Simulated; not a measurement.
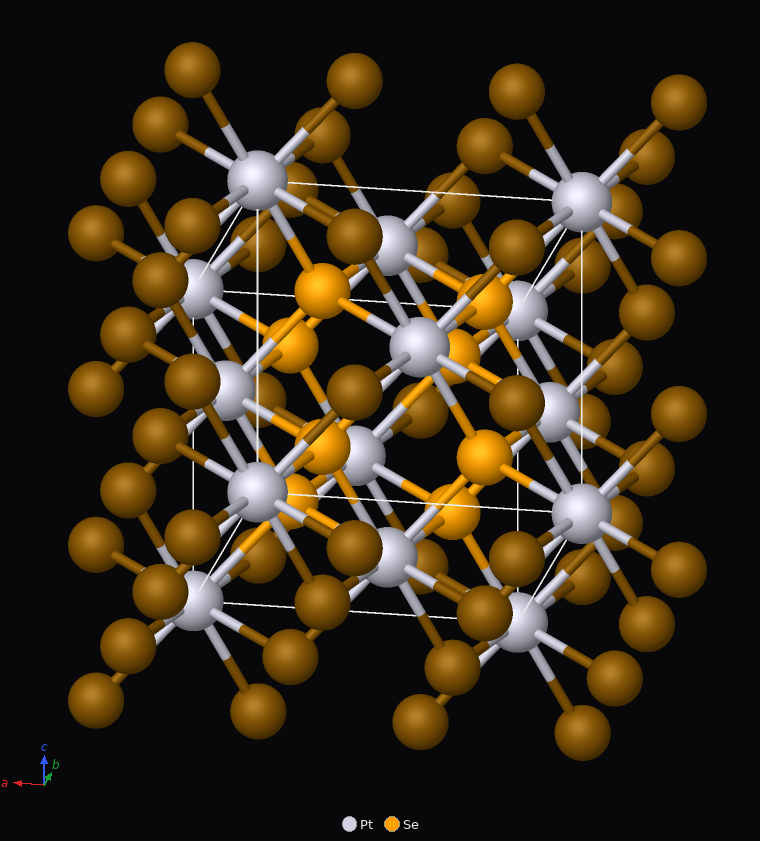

View from a general direction, drawn as a ball-and-stick model. The lines enclose the conventional unit cell; boundary atoms appear with their images. The bonded neighbours beyond the faces are included, in fainter colours.

PtSe2, space group Fm-3m (No. 225), a = 6.26 Å, b = 6.26 Å, c = 6.26 Å, α = 90.00°, β = 90.00°, γ = 90.00°.

Computational set-up: DFT, PBE, plane waves, PAW, a cutoff energy of 420 eV, k-points about 0.29 Å⁻¹ apart, Fermi-Dirac smearing of 0.02 eV, no spin polarisation.

### Is it conducting or gapped at this level?

No gap: in this calculation bands cross the Fermi level.

### Which way would the volume go on relaxing?

The computed pressure is 1.6 GPa (compressed: it would expand).

Its origin is a structure type filled with these elements by a generator (whether the compound takes this form wasn't checked). Earlier steps of the study may have refined or changed the cell and positions. It was run through an electronic-structure code as a DFT input.

The PBE single point behind this (3 atoms in its input) took 1.2 s on 4 threads of Arm Neoverse N1, with a peak memory of 0.4 GiB. The host was shared, so the time is rough. The program was a development build.
